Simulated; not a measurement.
## Electronic structure of GaCuSe₂ in real space

Input file:

```
crystal:
  lattice:
    - [1.987831417, 1.1476750037, 13.0210651503]
    - [-1.987831417, 1.1476750037, 13.0210651503]
    - [0.0, -2.2953500075, 13.0210651503]
  atoms:
    - { symbol: Cu, position: [0.9916221404, -0.0083778596, -0.0083778596] }
    - { symbol: Cu, position: [0.2514355586, 0.2514355586, 0.2514355586] }
    - { symbol: Ga, position: [0.5098432761, 0.5098432761, 0.5098432761] }
    - { symbol: Ga, position: [0.7471436941, 0.7471436941, 0.7471436941] }
    - { symbol: Se, position: [0.3117161272, 0.3117161272, 0.3117161272] }
    - { symbol: Se, position: [0.5695727312, 0.5695727312, 0.5695727312] }
    - { symbol: Se, position: [0.8144677152, 0.8144677152, 0.8144677152] }
    - { symbol: Se, position: [0.0541987573, 0.0541987573, 0.0541987573] }
kpoints:
  mp_grid: { grid: [6, 6, 6] }
hamiltonian:
  xc: r2scan
  dispersion: rvv10
scf:
  occupations: { method: fermi_dirac, width: 0.03 }
relax:
  f_tol: 0.01
  cell: {}
  max_steps: 120
output:
  write_density: true
  write_potential: true
  elf: true
  volumetric_format: npy
```

Launched as:

```sh
dft run input.yaml --threads 4 --pin off --max-ram 4608MiB --backend cpu --events-out ev --progress --plain --runs-dir out
```

Below, planes, directions and counts refer to the conventional cell (a = 3.99 Å, b = 3.99 Å, c = 39.00 Å, α = 90.00°, β = 90.00°, γ = 120.00°).

The fields are those of the relaxed geometry.

Space group R3m; started from the I-III-VI2 ordering on zincblende lattice prototype, which need not be the ambient phase; computed without spin polarisation.

These are results of DFT, r2SCAN+rVV10, plane waves, PAW, not measurements.

Core electrons are frozen (PAW), and the valence fields are smoothed inside the atomic spheres.

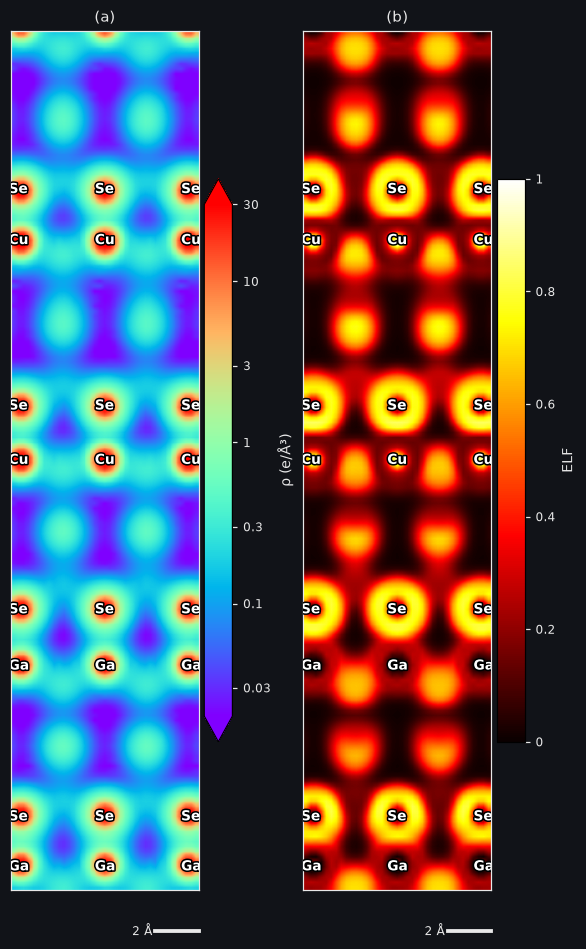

Figure 1. (a) valence electron density; (b) ELF on the (100) plane of the conventional cell.

Question: Read the bonding off the picture.

Answer: Atoms in the plane: Cu, Ga and Se.
Ga–Se (2.31 Å): the density is about 0.62 e/Å³ at the midpoint; the ELF is about 0.70 at the midpoint.
Cu–Se (2.36 Å): ρ is about 0.54 e/Å³ halfway; the ELF is about 0.55 at the midpoint.
Cu–Se (2.51 Å): ρ is about 0.39 e/Å³ halfway, with its minimum of 0.34 e/Å³ about 1.1 Å from Cu; the ELF is about 0.40 at the midpoint.
Ga–Se (2.60 Å): ρ is about 0.4 e/Å³ halfway, with its minimum of 0.33 e/Å³ about 1.1 Å from Ga; the ELF is about 0.65 at the midpoint.
Between the atoms the lowest density in this plane is 0.01 e/Å³.
The features right at Cu lie inside the PAW spheres, where the map follows smoothed inner orbitals and isn't to be read closely.

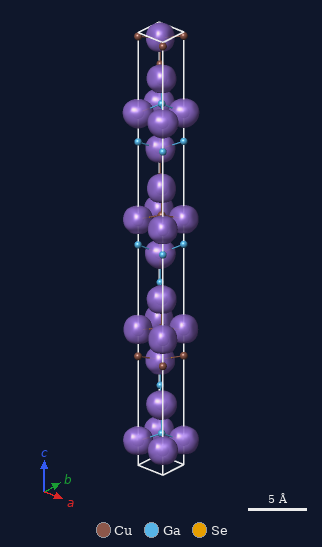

Figure 2. Isosurface of the electron localisation function at 0.6 (purple), seen slightly off an axis. Core shells and regions of very low density are left out. Sticks mark near contacts.

Question: Where are the electrons localised?

Answer: The surface consists of nine regions on Se in which the atom's valence shell and bonds are merged and three regions wrapped around Se (the valence shell of each), counted in one cell of 24 atoms. Regions shared between cells count once.


 Cu–Se (2.35 Å): the ELF is about 0.50 at the midpoint.

Timing: the r2SCAN+rVV10 relaxation behind this (8 atoms in its input) took 3.8 min of wall time on 4 threads of AMD EPYC 7R43 (Zen 3), with a peak memory of 1.5 GiB. The host was shared, and the program was a development build.
